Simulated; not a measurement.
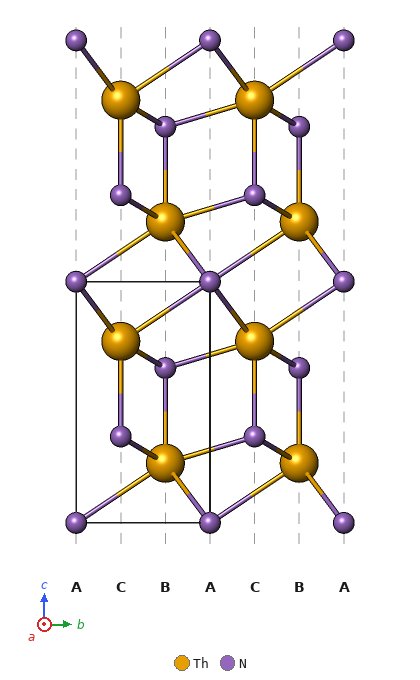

The picture looks along a close-packed row of the hexagonal mesh; c points upwards. The dashed lines mark the three columns A (0, 0), B (1/3, 2/3) and C (2/3, 1/3). The sequence starts with the first layer at or above the cell's origin.

Th₂N₃: coordinates from a relaxation at fixed volume with DFT PBEsol, scalar-relativistic, plane waves, PAW.

### Give the sequence of layers in one repeat, with element and column.

N(A) – Th(B) – N(C) – N(B) – Th(C) (five layers in 6.06 Å).

Heights of the layers:

```
layer  atoms (column)  height (Å)  to next (Å)
    1            N(A)        0.00         1.50
    2           Th(B)        1.50         0.67
    3            N(C)        2.17         1.72
    4            N(B)        3.89         0.67
    5           Th(C)        4.56         1.50
```

Cost: the PBEsol fixed-volume relaxation behind this (5 atoms in its input) took 3.5 s of wall time on 8 threads (processor not recorded). The program was a development build.
